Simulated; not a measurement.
A series of calculations on Ti$_{12}$H

Part 1: Relaxation

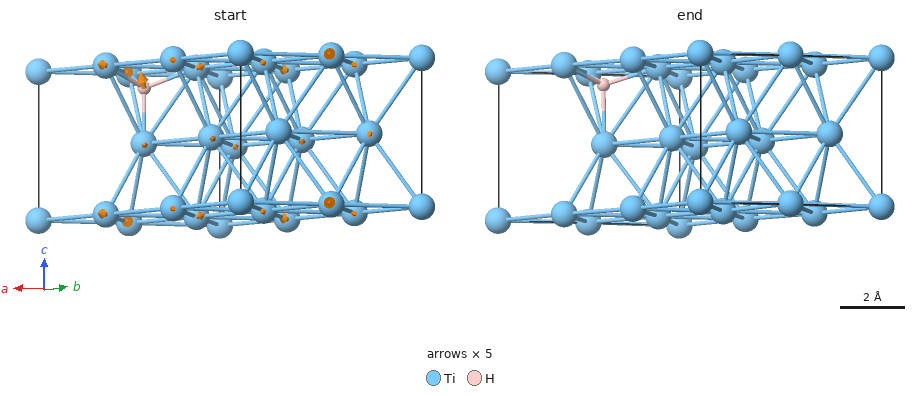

The structure of a defect cell of composition Ti12H before (left) and after (right) a relaxation, at one scale. The orange arrows give the displacements, magnified 5 times.

Style: ball-and-stick. Shown: the cell of the calculation, from a free direction.

It is an interstitial H in hcp Ti. The run prepares the start of a later molecular dynamics calculation, from a guessed geometry.

These are results of DFT PBE-D3(BJ), scalar-relativistic, plane waves, PAW, not measurements.

Input file:
```yaml
accuracy: low
crystal:
  lattice:
    - [5.9, 0.0, 0.0]
    - [-4.425, 7.664325, 0.0]
    - [0.0, 0.0, 4.6846]
  atoms:
    - { symbol: Ti, position: [0.0, 0.0, 0.0] }
    - { symbol: Ti, position: [0.1666667, 0.2222222, 0.5] }
    - { symbol: Ti, position: [0.0, 0.3333333, 0.0] }
    - { symbol: Ti, position: [0.1666667, 0.5555556, 0.5] }
    - { symbol: Ti, position: [0.0, 0.6666667, 0.0] }
    - { symbol: Ti, position: [0.1666667, 0.8888889, 0.5] }
    - { symbol: Ti, position: [0.5, 0.0, 0.0] }
    - { symbol: Ti, position: [0.6666667, 0.2222222, 0.5] }
    - { symbol: Ti, position: [0.5, 0.3333333, 0.0] }
    - { symbol: Ti, position: [0.6666667, 0.5555556, 0.5] }
    - { symbol: Ti, position: [0.5, 0.6666667, 0.0] }
    - { symbol: Ti, position: [0.6666667, 0.8888889, 0.5] }
    - { symbol: H, position: [0.6550716, 0.2134186, 0.8745314] }
basis:
  ecutwfc: 420.0
kpoints:
  mp_grid: { grid: [2, 2, 2] }
hamiltonian:
  xc: pbe
  dispersion: d3bj
scf:
  occupations: { method: fermi_dirac, width: 0.1 }
  lower_state_search: "off"
relax:
  f_tol: 0.08
  max_steps: 25
  adjacent_minimum: "off"
```

Run as
```bash
dft run input.yaml --threads 1 --pin off --max-ram 3072MiB --backend cpu --events-out ev --progress --plain --runs-dir out
```

> Describe what moved and what it gained.

The largest move is that of H13, 0.11 Å roughly along [2 1 3]. Largest moves by element: H 0.11 Å, Ti 0.11 Å. The cell doesn't change. Some distances before and after: Ti3–Ti7 2.950 → 3.100 Å, Ti7–Ti9 2.950 → 3.088 Å, Ti8–H13 1.756 → 1.883 Å, Ti7–H13 1.738 → 1.854 Å. Among the angles between lasting bonds that change: Ti3–H13–Ti9 107.0° → 111.8°, Ti7–H13–Ti8 111.9° → 107.4°, Ti8–H13–Ti9 108.6° → 104.8°. After 3 geometry steps the energy has fallen by 0.165 eV per cell of the calculation. Largest force component: 1.2 eV/Å at the start, 0.027 eV/Å at the end. Cost: 22 s on 1 thread of Arm Neoverse V2 (shared host), peak memory 0.5 GiB.

Limits of the set-up: the k-point mesh may be coarse for a cell with partly filled bands; the program's low-accuracy preset was used; the periodic images lie only 4.7 Å apart, so the values are limited by the cell's size.

Part 2: Dynamics

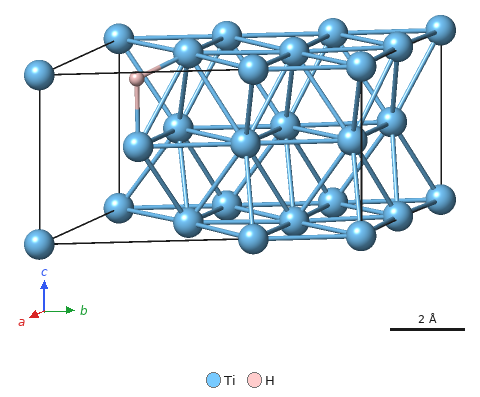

Starting frame of a dynamics run of Ti with an interstitial H (13 atoms in the cell). A ball-and-stick model of the simulation cell, seen slightly off an axis. Bonds to atoms that aren't drawn are left out.

Theory: DFT PBE-D3(BJ), scalar-relativistic, plane waves, PAW.

Input
```yaml
accuracy: low
crystal:
  lattice:
    - [5.9, 0.0, 0.0]
    - [-4.425, 7.664325, 0.0]
    - [0.0, 0.0, 4.6846]
  atoms:
    - { symbol: Ti, position: [0.00151706, -0.00088721, 0.00016225] }
    - { symbol: Ti, position: [0.16587223, 0.22458563, 0.49542302] }
    - { symbol: Ti, position: [0.01435494, 0.33774696, 0.00122993] }
    - { symbol: Ti, position: [0.16803705, 0.55717416, 0.49257515] }
    - { symbol: Ti, position: [-0.00288344, 0.66311046, -0.00234901] }
    - { symbol: Ti, position: [0.16149021, 0.886659, 0.49861645] }
    - { symbol: Ti, position: [0.49003755, -0.01319643, 0.00736867] }
    - { symbol: Ti, position: [0.66482075, 0.22302095, 0.49364454] }
    - { symbol: Ti, position: [0.49442727, 0.33712828, 0.00360504] }
    - { symbol: Ti, position: [0.6620578, 0.55569338, 0.49512044] }
    - { symbol: Ti, position: [0.50515032, 0.66820324, -0.00438166] }
    - { symbol: Ti, position: [0.66490698, 0.8886498, 0.49795404] }
    - { symbol: H, position: [0.66528308, 0.21886379, 0.89556255] }
basis:
  ecutwfc: 420.0
kpoints:
  mp_grid: { grid: [2, 2, 2] }
hamiltonian:
  xc: pbe
  dispersion: d3bj
scf:
  occupations: { method: fermi_dirac, width: 0.1 }
  lower_state_search: "off"
md:
  timestep: 0.5
  n_steps: 150
  ensemble: nve
  temperature: 1200.0
  initial_velocities: maxwell_boltzmann
  seed: 248227
```

Command:
```bash
dft run input.yaml --threads 1 --pin off --max-ram 3072MiB --backend cpu --events-out ev --progress --plain --runs-dir out
```

### What does the trajectory do?

Over the second half the temperature averages 416 K (spread ±174 K). The first frame carries almost no forces, so kinetic energy first flows into potential energy: the temperature drops from 1200 to 167 K within 40 fs, and without a thermostat its mean stays below the start. The potential energy still changes at the end, so equilibrium isn't shown. The potential energy in the second half lies on average 93.5 meV per atom above the first frame. Root-mean-square distances from the starting positions over the second half, with the common drift of all atoms taken out: Ti 0.22 Å, H 0.21 Å. The run lasts only 75 fs, too short to tell vibration from diffusion.

Along the run (each row but the first and the last is the mean over the interval that it begins):

| time (fs) | potential energy (meV/atom) | T (K) |
| --- | --- | --- |
| 0.0 | 0.0 | 1200 |
| 12.5 | 57.0 | 722 |
| 25.0 | 101.6 | 349 |
| 37.5 | 116.5 | 223 |
| 50.0 | 96.4 | 392 |
| 62.5 | 69.1 | 621 |
| 75.0 | 57.8 | 716 |

The paths of the atoms, magnified 2 times:

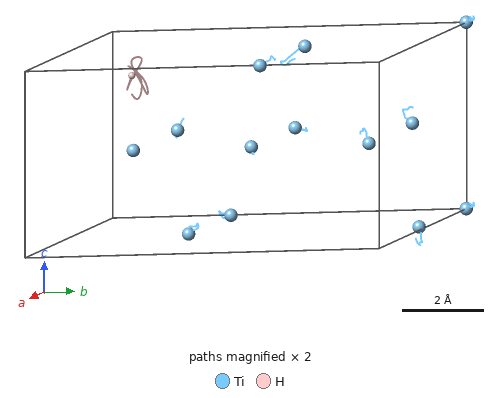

Limits of the set-up: the k-point mesh may be coarse for a cell with partly filled bands; the program's low-accuracy preset was used; the periodic images lie only 4.7 Å apart, so the values are limited by the cell's size.

The run took 10 min on 1 thread of Arm Neoverse V2, with other jobs on the host, peak memory 0.57 GiB.

Part 3: Dynamics

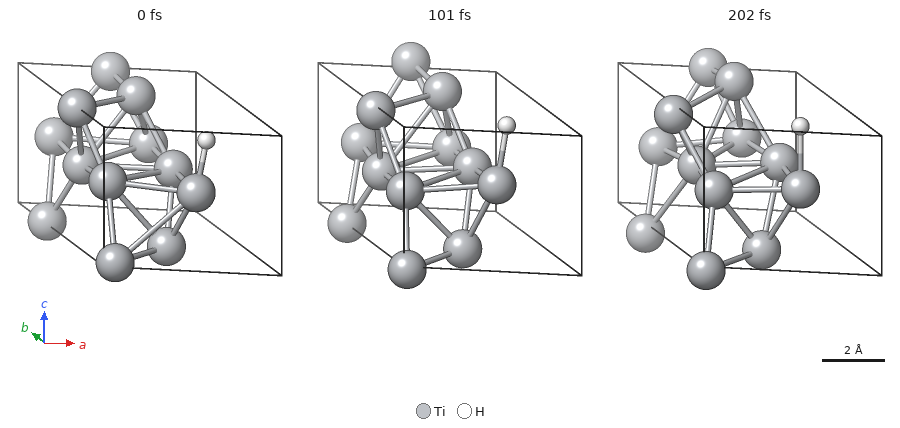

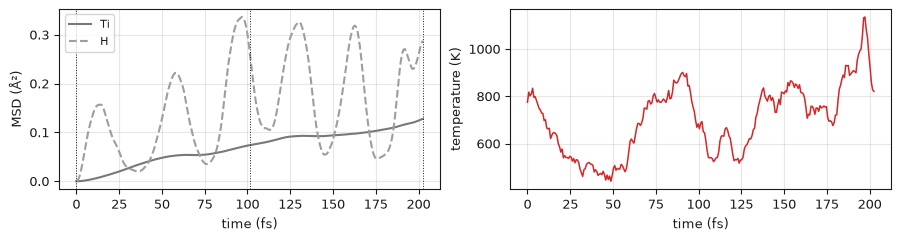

Molecular dynamics of Ti with an interstitial H (13 atoms in the cell), 202 fs long. It starts from the last geometry of an earlier run, with fresh velocities. Frames and the history of the run. The picture is a ball-and-stick view of the simulation cell, seen slightly off an axis. Bonds to atoms that aren't drawn are left out.

Theory: DFT PBE-D3(BJ), scalar-relativistic, plane waves, PAW. Set-up: plane-wave cutoff 420 eV; k-point mesh 2 × 2 × 2; Fermi-Dirac smearing 0.1 eV; low-accuracy preset; Langevin thermostat (NVT); set temperature 840 K; time step 0.75 fs; friction 0.005 per fs.

### What happens in this trajectory?

The mean temperature in the second half is 751 K (standard deviation 138 K). The potential energy in the second half lies on average 31.7 meV per atom above the first frame. In the second half of the run the atoms are, in the root-mean-square, this far from where they began (common drift taken out): H 0.42 Å, Ti 0.31 Å. That is small against the typical shortest distance between atoms in the first frame, about 2.7 Å: the atoms vibrate about their sites and the arrangement holds.

Limits of the set-up: the k-point mesh may be coarse for a cell with partly filled bands; the program's low-accuracy preset was used; the periodic images lie only 4.7 Å apart, so the values are limited by the cell's size.

Cost: 21 min on 1 thread of Arm Neoverse V2 (shared host), peak memory 0.66 GiB.
